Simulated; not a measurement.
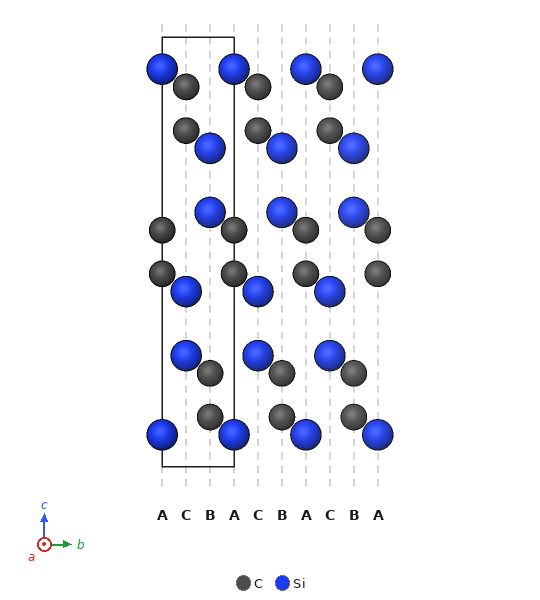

Projection along an edge of the hexagonal mesh, stacking direction c upwards. The dashed lines mark the three columns A (0, 0), B (1/3, 2/3) and C (2/3, 1/3). The sequence starts with the first layer at or above the cell's origin.

System SiC; source of the atomic positions: the input geometry of an electronic-structure calculation (not necessarily at equilibrium); the starting structure was generated, so it need not be a known form of this composition.

List the layers of one repeat.

Si(A) – C(B) – C(B) – Si(C) – Si(C) – C(A) – C(A) – Si(B) – Si(B) – C(C) – C(C) – Si(A) (twelve layers in 15.96 Å).

Cost: the calculation behind this (4 atoms in its input) took 3.1 min (wall time) on one NVIDIA H100 GPU, with 2 threads of AMD EPYC 7R13 (Zen 3). The host was shared, so the time is rough. The program was a development build.
